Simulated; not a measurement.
# Run report: C, geometry relaxation

System: C (P6₂22, 6 atoms in the cell).
Method: DFT PBE, scalar-relativistic, plane waves, PAW, no spin polarisation.

The structure was made by a generator, so it may or may not be a known phase.

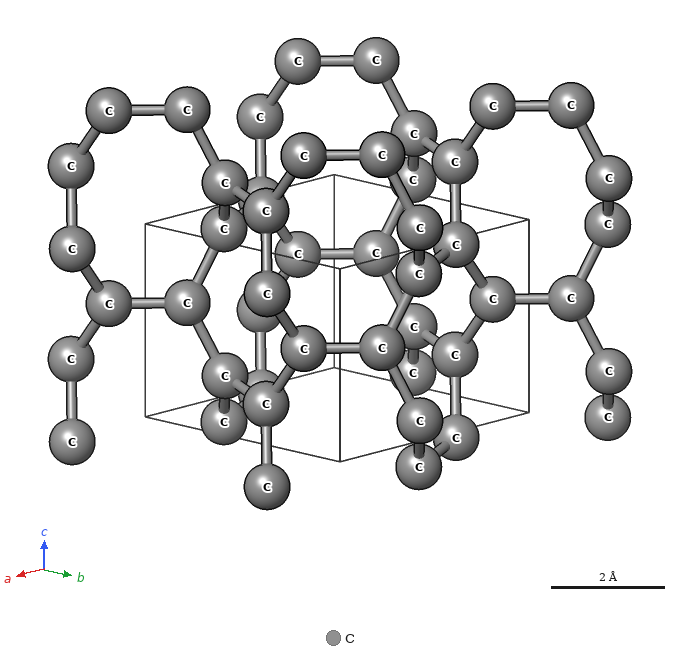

Figure 1. The starting structure (ball-and-stick view of the cell of the calculation, repeated 2 × 2 × 2, seen at an oblique angle). Near neighbours in the crystal (not all of them lie inside the picture): C has 3 C at 1.39 to 1.48 Å.

## Input
```yaml
crystal:
  lattice:
    - [3.9395020636, 0.0, 0.0]
    - [-1.9697510318, 3.4117088654, 0.0]
    - [0.0, 0.0, 3.7886859471]
  atoms:
    - { symbol: C, position: [0.7961181966, 0.3980590983, 0.1666666667] }
    - { symbol: C, position: [0.6019409017, 0.3980590983, 0.8333333333] }
    - { symbol: C, position: [0.6019409017, 0.2038818034, 0.5] }
    - { symbol: C, position: [0.2038818034, 0.6019409017, 0.1666666667] }
    - { symbol: C, position: [0.3980590983, 0.6019409017, 0.8333333333] }
    - { symbol: C, position: [0.3980590983, 0.7961181966, 0.5] }
basis:
  ecutwfc: 420
kpoints:
  mp_grid: { grid: [12, 12, 10] }
hamiltonian:
  xc: pbe
scf:
  occupations: { method: gaussian, width: 0.1 }
output:
  forces: true
  stress: true
  eigenvalues: true
  write_density: true
  write_potential: true
  elf: true
  volumetric_format: npy
relax:
  adjacent_minimum: "off"
  f_tol: 0.01
  max_steps: 80
  cell: { stress_tol: 0.05 }
```

Hardware: 1 thread of AMD EPYC (Zen 5), 64 GiB of memory available, shared host.

Launched with:
```bash
dft run input.yaml --threads 1 --pin off --max-ram 2560MiB --backend cpu --events-out ev --progress --plain --runs-dir out
```

## The program's output
```
Engine: dft, x86_64-unknown-linux-gnu
Pseudopotentials: kind: paw
Pseudopotential: C, paw, valence charge 4, recommended cutoff 420 eV (normal), C.paw
Functional definition: PBE
  parameter kappa = 0.804
  parameter beta = 0.06672455060314922
  exchange = pbe_x(kappa = kappa, mu = beta*pi^2/3)
  correlation = pbe_c(beta = beta)
Crystal: 6 atoms, lattice volume = 50.922 Å³
Basis set: ecut = 420 eV, 1021 PW (Γ), exchange–correlation on 54×54×54 points (8 copies of the dense FFT grid, shifted against one another)
Bands: 18, of which v1, the nominal top of the filled ones, is band 12 counted from 1 (11 counted from 0)
Symmetry: 12 space group operations
Space group: P6222 (ITA 180), of the structure as read, at distance tolerance 3.7e-5 Å
k-points: 114 of 1440 (time reversal used)
Non-local potential: C, projectors of the file, l = 0: 2, l = 1: 2, l = 2: 1
PAW form: soft (Blöchl's): semilocal exchange-correlation on the pseudo side does not see the compensation charge
PAW one-centre angular grid: C, 110 points (default); XC on 64 Gauss nodes
Initial density: superposition of atomic densities (neutral atoms: chi_scale 0, normalization atom), corrected by the library's trained network
Initial wavefunctions: pseudopotential atomic-orbital guess
Functional: x = pbe(κ = 0.804, μ = 0.2195149727645171), c = pbe(β = 0.06672455060314922)
SCF iter   1: F=—  HF=-1501.078232 eV  |F-HF|=—  |Δ(HF+E_count)|=         —  Δρ=1.02e-2  dr2=3.61e-2  ethr=1.77e-3  ⟨swp⟩=7.0  Hψ=11123  notcnv=0
preconditioner: auto → none  [insulator: Δε(μ)=0.100 eV  Ē_g=14.389 eV  σ=0.100 eV  W_gap=0.52  n_scr=8 (ndim 8)  ℏωp=25.5 eV  f_vac=0.042  D(μ)=0.18/eV (n_scr^D=0)  ε∞_Penn≈4.1]
SCF iter   2: F=—  HF=-1501.070648 eV  |F-HF|=—  |Δ(HF+E_count)|=   7.58e-3  Δρ=4.23e-3  dr2=4.57e-3  ethr=1.51e-4  ⟨swp⟩=2.4  Hψ=4084  notcnv=0  defer=8
SCF iter   3: F=—  HF=-1501.070964 eV  |F-HF|=—  |Δ(HF+E_count)|=   3.16e-4  Δρ=7.22e-4  dr2=9.28e-5  ethr=1.90e-5  ⟨swp⟩=2.3  Hψ=3269  notcnv=0  defer=8
SCF iter   4: F=—  HF=-1501.071036 eV  |F-HF|=—  |Δ(HF+E_count)|=   7.24e-5  Δρ=4.55e-5  dr2=3.50e-7  ethr=3.87e-7  ⟨swp⟩=2.7  Hψ=3132  notcnv=0  defer=8
iter 5 did not close the SCF: its close was put off for the readings that it lacked (scf_convergence_deferred on its scf_iter line)
SCF iter   5: F=-1501.071038 eV  HF=-1501.071038 eV  |F-HF|=2.23e-8  |Δ(HF+E_count)|=   1.48e-6  Δρ=5.33e-6  dr2=6.03e-9  ethr=1.46e-9  ⟨swp⟩=2.0  Hψ=3258  notcnv=0  defer=8
SCF iter   6: F=-1501.071038 eV  HF=-1501.071038 eV  |F-HF|=1.01e-10  |Δ(HF+E_count)|=   2.47e-8  Δρ=3.49e-7  dr2=4.24e-11  ethr=2.51e-11  ⟨swp⟩=11.0  Hψ=13760  notcnv=0
SCF 1 converged in 6 iterations: F = -1501.071038 eV  dr2 = 4.24e-11
  greatest PAW one-centre occupation: 0.666 electrons in one spin orbital (limit 2), on the C atom at site 4 (counted from 0), in its partial waves of l = 0
relax step   1: F+E_penalty+E_count = -1501.07103800 eV  Δ(F+E_penalty+E_count) = +0.000e0 eV  max|allowed force component| = 2.278e-2 eV/Å  Δτ_max = 0.0000 Å  P = -0.022 GPa  Ω = 50.922 Å³  (6 SCF iters, accepted)
Crystal: 6 atoms, lattice volume = 50.935 Å³
Initial density: handed on by an earlier stage of this run
Initial wavefunctions: those handed on with the density
iter 1 solved again at ethr=6.45e-9 eV; its pass at ethr=3.10e-3 eV (dr2=1.55e-6 eV) is discarded
SCF iter   1: F=—  HF=-1501.071029 eV  |F-HF|=—  |Δ(HF+E_count)|=         —  Δρ=7.50e-5  dr2=1.45e-6  ethr=6.45e-9  ⟨swp⟩=3.1  Hψ=14970  notcnv=0
preconditioner: auto → none  [metal: Δε(μ)=0.067 eV  Ē_g=14.381 eV  σ=0.100 eV  W_gap=0.37  n_scr=8 (ndim 8)  ℏωp=25.5 eV  f_vac=0.035  D(μ)=0.20/eV (n_scr^D=0)]
SCF iter   2: F=—  HF=-1501.071020 eV  |F-HF|=—  |Δ(HF+E_count)|=   8.56e-6  Δρ=3.41e-5  dr2=2.21e-7  ethr=6.03e-9  ⟨swp⟩=2.0  Hψ=3183  notcnv=0
SCF iter   3: F=-1501.071020 eV  HF=-1501.071020 eV  |F-HF|=3.50e-9  |Δ(HF+E_count)|=   5.91e-8  Δρ=5.23e-6  dr2=4.04e-9  ethr=2.17e-10  ⟨swp⟩=9.2  Hψ=12428  notcnv=0
SCF 2 converged in 3 iterations: F = -1501.071020 eV  dr2 = 4.04e-9
  greatest PAW one-centre occupation: 0.666 electrons in one spin orbital (limit 2), on the C atom at site 2 (counted from 0), in its partial waves of l = 0
relax step   2: F+E_penalty+E_count = -1501.07102022 eV  Δ(F+E_penalty+E_count) = +1.777e-5 eV  max|allowed force component| = 9.612e-3 eV/Å  Δτ_max = 0.0003 Å  P = -0.006 GPa  Ω = 50.935 Å³  energy of the carried Pulay correction = -5.121e-5 eV  (3 SCF iters, dr2 threshold 5.20e-8 eV, accepted)
Initial wavefunctions: pseudopotential atomic-orbital guess (no wavefunctions were taken with the density)
iter 1 solved again at ethr=7.42e-8 eV; its pass at ethr=3.10e-3 eV (dr2=1.78e-5 eV) is discarded
SCF iter   1: F=—  HF=-1501.071116 eV  |F-HF|=—  |Δ(HF+E_count)|=         —  Δρ=7.15e-6  dr2=5.91e-9  ethr=7.42e-8  ⟨swp⟩=3.7  Hψ=16724  notcnv=0
preconditioner: auto → none  [metal: Δε(μ)=0.067 eV  Ē_g=14.381 eV  σ=0.100 eV  W_gap=0.36  n_scr=8 (ndim 8)  ℏωp=25.5 eV  f_vac=0.035  D(μ)=0.20/eV (n_scr^D=0)]
SCF iter   2: F=—  HF=-1501.071108 eV  |F-HF|=—  |Δ(HF+E_count)|=   7.73e-6  Δρ=3.57e-6  dr2=1.43e-9  ethr=2.46e-11  ⟨swp⟩=3.3  Hψ=4274  notcnv=0
SCF iter   3: F=-1501.071108 eV  HF=-1501.071108 eV  |F-HF|=1.32e-11  |Δ(HF+E_count)|=   2.81e-9  Δρ=2.83e-7  dr2=2.40e-11  ethr=1.00e-12  ⟨swp⟩=6.7  Hψ=12334  notcnv=0
SCF 3 converged in 3 iterations: F = -1501.071108 eV  dr2 = 2.40e-11
  greatest PAW one-centre occupation: 0.666 electrons in one spin orbital (limit 2), on the C atom at site 5 (counted from 0), in its partial waves of l = 0
relax step   3: F+E_penalty+E_count = -1501.07110832 eV  Δ(F+E_penalty+E_count) = -8.810e-5 eV  max|allowed force component| = 9.607e-3 eV/Å  Δτ_max = 0.0000 Å  P = -0.005 GPa  Ω = 50.935 Å³  stress off target by 2.53e-2 GPa  SCF on the basis re-selected at this cell (its energy is not comparable with the rows above)  (3 SCF iters)
```

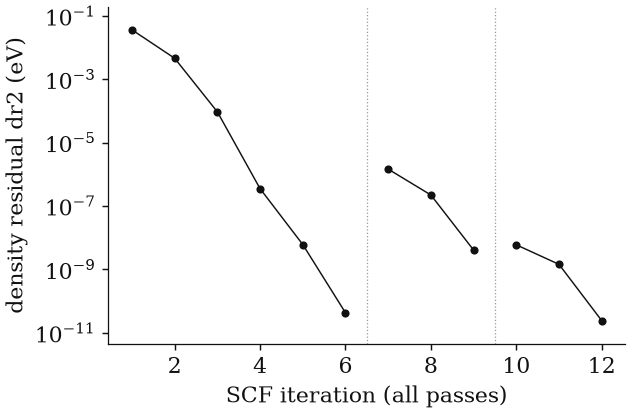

Figure 2. Convergence of the self-consistent field: density residual dr2 against the SCF iteration. The dotted lines part the SCF passes of the relaxation: geometry steps, rejected trials and re-solves on a re-selected basis. The passes take 6, 3 and 3 iterations.

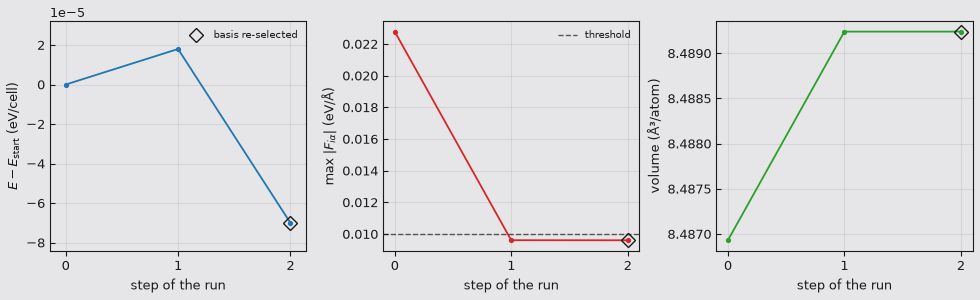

Figure 3. Progress of the relaxation, step by step (the first geometry is step 0 here and step 1 in the log). After 1 geometry step the energy has risen by next to nothing (0.0 meV per cell of the calculation). The largest force component goes from 0.023 to 0.0096 eV/Å. Pressure: −0.02 GPa at the start and 0.00 GPa at the end. No atom moves by more than 0.005 Å relative to the cell. The space group stays P6_222 (No. 180). A last SCF at the same geometry on a re-selected plane-wave basis shifts the energy by −0.1 meV per cell of the calculation. (Atoms are counted from 1 in the order of the input.)

```
basis re-selected at this cell: Δ(F+E_penalty+E_count) = -8.810e-5 eV, ΔP = +0.002 GPa vs the last step (what re-selecting the basis moved, of the pressure what is left beyond the Pulay correction that the steps carried, after the strain that the cell walked since its last selection, with what the two solves' SCF thresholds leave and, on support functions, any second-order correction that the steps lacked; it is no measure of the basis error at this ecutwfc). This SCF's stress stands 2.53e-2 GPa from its target on what of the cell is left free (relax.cell.stress_tol is 5.00e-2 GPa) and its largest allowed force component is 9.61e-3 eV/Å (relax.f_tol is 1.00e-2 eV/Å): within both
SCF converged after 3 iterations
Free energy (F): -1501.071108 eV
Harris-Foulkes:  -1501.071108 eV  (|F-HF|=1.32e-11)
Internal energy: -1501.070105 eV  (E = F + TS)
E sigma→0 (E₀):  -1501.070607 eV
Entropy (-TS):   -0.001003 eV (-0.167 meV/atom)
Fermi energy:    7.810223 eV
--- Per-component energies (eV) ---
  E_band       = -33.208631
  E_kinetic    = 540.926291
  E_local      = -810.471578  (includes V_loc(G=0)·N_el)
  E_nonlocal   = 163.028210
  E_hartree    = 233.777955
  E_xc         = -286.294912
  E_vxc        = -354.461683  (∫ρ·V_xc dr)
  E_paw        = -595.240285  (= ΣΔE_a)
  E_vpaw       = -39.785938  (= ΣTr[D̂ρ^β])
  E_aug_tail   = 0.000046  (compensation charges beyond the density's cutoff)
  E_ewald      = -746.795832
  E_smearing   = -0.001003  (= −TS)
  E_closure    = -0.000000  (closes the sum)
  Σ components = -1501.071108   (vs F -1501.071108, Δ=0.00e0)
--- Forces (eV/Å), atoms counted from 1 ---
  atom   1  C      0.00832026     0.00480371     0.00000000
  atom   2  C     -0.00832026     0.00480371    -0.00000000
  atom   3  C     -0.00000000    -0.00960741    -0.00000000
  atom   4  C     -0.00832026    -0.00480371    -0.00000000
  atom   5  C      0.00832026    -0.00480371     0.00000000
  atom   6  C     -0.00000000     0.00960741    -0.00000000
  max |Σ_I F_I| component: 1.20e-16 eV/Å
--- Stress (GPa, compression-positive) ---
       -0.019475       0.000000       0.000000
       -0.000000      -0.019475       0.000000
        0.000000       0.000000       0.025263
  P = ⅓ Tr σ = -0.0046 GPa (-0.046 kbar)
--- Band table (eV; the first three rows and the last of 114) ---
  k-point 0: bands = ["-12.0128", "-6.1135", "-6.1135", "-5.6351", "-1.5957", "-1.5957", "-0.0180", "-0.0180", "2.4632", "3.6579", "3.6579", "7.9933", "7.9933", "8.3056", "8.8112", "13.2850", "17.2547", "17.2547"]
  k-point 1: bands = ["-11.9403", "-6.9394", "-5.5700", "-5.4041", "-1.7166", "-1.3348", "-0.8169", "0.5703", "2.2272", "3.6326", "4.0476", "7.3578", "8.5812", "8.5987", "8.8739", "13.4082", "16.0864", "18.4665"]
  k-point 2: bands = ["-11.7237", "-7.8228", "-5.3748", "-4.8390", "-1.6954", "-1.6557", "-1.0437", "0.9011", "1.6429", "3.8813", "4.7743", "7.0996", "8.0359", "9.2634", "9.8505", "13.7786", "15.1242", "17.1698"]
  k-point 113: bands = ["-9.3816", "-8.3866", "-8.3866", "-6.3720", "-2.0652", "-2.0652", "1.1636", "1.1636", "1.7017", "5.0586", "5.0586", "7.9630", "8.2383", "11.1828", "11.1828", "14.9789", "14.9789", "16.7415"]
--- Relaxed structure (2 steps of the walk, 2 accepted, 1 SCFs on fresh bases) ---
  F+E_penalty+E_count = -1501.07110832 eV   max|allowed force component| = 9.607e-3 eV/Å   (the final SCF, on the basis selected at the relaxed cell)
  cell:  # Å, volume = 50.9354 Å³
    - [3.940706570405188, 0.0, 5.799788918002667e-34]
    - [-1.970353285202594, 3.412751998831143, -2.1178863864571938e-21]
    - [5.577755364723956e-34, -2.351902435571722e-21, 3.787400448188241]
  atoms:
    - { symbol: C, position: [0.796198962458507, 0.3980994812292535, 0.16666666666666669] }
    - { symbol: C, position: [0.6019005187707466, 0.3980994812292535, 0.8333333333333335] }
    - { symbol: C, position: [0.6019005187707467, 0.2038010375414931, 0.5000000000000001] }
    - { symbol: C, position: [0.20380103754149306, 0.6019005187707466, 0.16666666666666669] }
    - { symbol: C, position: [0.3980994812292535, 0.6019005187707466, 0.8333333333333335] }
    - { symbol: C, position: [0.3980994812292535, 0.796198962458507, 0.5000000000000001] }
```

## Trajectory as extended XYZ (Å, eV, eV/Å), 3 frames, from step=1 to step=3
```
6
Lattice="3.9395 0.0000 0.0000 -1.9698 3.4117 0.0000 0.0000 0.0000 3.7887" Properties=species:S:1:pos:R:3:forces:R:3 step=1 energy=-1501.07104 pressure_GPa=-0.02
C     2.3522    1.3581    0.6314    0.0197   0.0114   0.0000
C     1.5873    1.3581    3.1572   -0.0197   0.0114   0.0000
C     1.9698    0.6956    1.8943    0.0000  -0.0228   0.0000
C    -0.3825    2.0536    0.6314   -0.0197  -0.0114   0.0000
C     0.3825    2.0536    3.1572    0.0197  -0.0114   0.0000
C     0.0000    2.7161    1.8943    0.0000   0.0228   0.0000
6
Lattice="3.9407 0.0000 0.0000 -1.9704 3.4128 0.0000 0.0000 0.0000 3.7874" Properties=species:S:1:pos:R:3:forces:R:3 step=2 energy=-1501.07102 pressure_GPa=-0.01
C     2.3532    1.3586    0.6312    0.0083   0.0048   0.0000
C     1.5875    1.3586    3.1562   -0.0083   0.0048   0.0000
C     1.9704    0.6955    1.8937    0.0000  -0.0096   0.0000
C    -0.3828    2.0541    0.6312   -0.0083  -0.0048   0.0000
C     0.3828    2.0541    3.1562    0.0083  -0.0048   0.0000
C     0.0000    2.7172    1.8937    0.0000   0.0096   0.0000
6
Lattice="3.9407 0.0000 0.0000 -1.9704 3.4128 0.0000 0.0000 0.0000 3.7874" Properties=species:S:1:pos:R:3:forces:R:3 step=3 energy=-1501.07111 pressure_GPa=-0.00
C     2.3532    1.3586    0.6312    0.0083   0.0048   0.0000
C     1.5875    1.3586    3.1562   -0.0083   0.0048   0.0000
C     1.9704    0.6955    1.8937    0.0000  -0.0096   0.0000
C    -0.3828    2.0541    0.6312   -0.0083  -0.0048   0.0000
C     0.3828    2.0541    3.1562    0.0083  -0.0048   0.0000
C     0.0000    2.7172    1.8937    0.0000   0.0096   0.0000
```

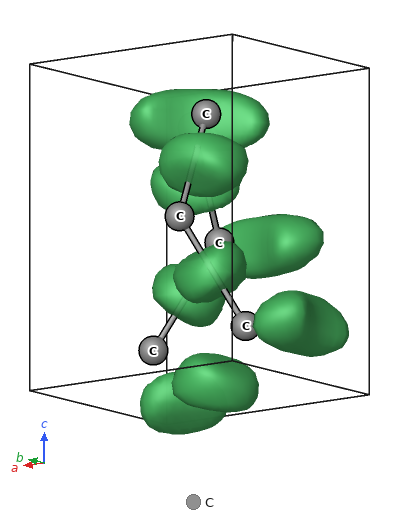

Figure 4. Isosurface of the ELF at 0.8 (green), seen at an oblique angle. Core shells and regions of very low density are left out. Sticks mark near contacts. The outline is the cell set on symmetry axes. The ELF exceeds this value in nine regions between bonded C–C atoms (shared pairs), counted in one cell of 6 atoms.  Values along some short contacts: C–C (1.48 Å): the ELF peaks at about 0.95 between the atoms (a shared electron pair). The plotted fields are those of the smooth pseudo-waves, so they aren't physical inside the PAW spheres.

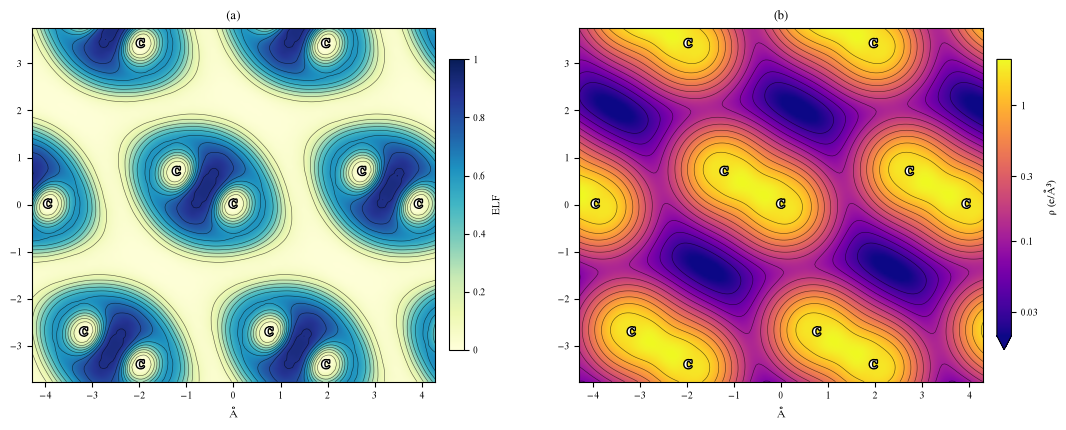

Figure 5. (a) electron localisation function; (b) valence electron density on the (001) plane of the conventional cell. Atoms in the plane: C. Away from the nuclei the density in this plane falls to 0.02 e/Å³ at its lowest.

## Key numbers

```tsv
quantity	value
outcome	converged
space group (tolerance 0.01 Å)	P6₂22 (180)
electrons treated	24
free energy	−1501.0711 eV
Fermi energy	7.810 eV
gap on the k-point mesh	none (metallic)
pressure	0.00 GPa
final volume	50.94 Å³
largest force (length of the vector) at the end	0.010 eV/Å
final cell	a = 3.941 Å, b = 3.941 Å, c = 3.787 Å, α = 90.00°, β = 90.00°, γ = 120.00°
wall time	13 s
peak memory	0.46 GiB
```
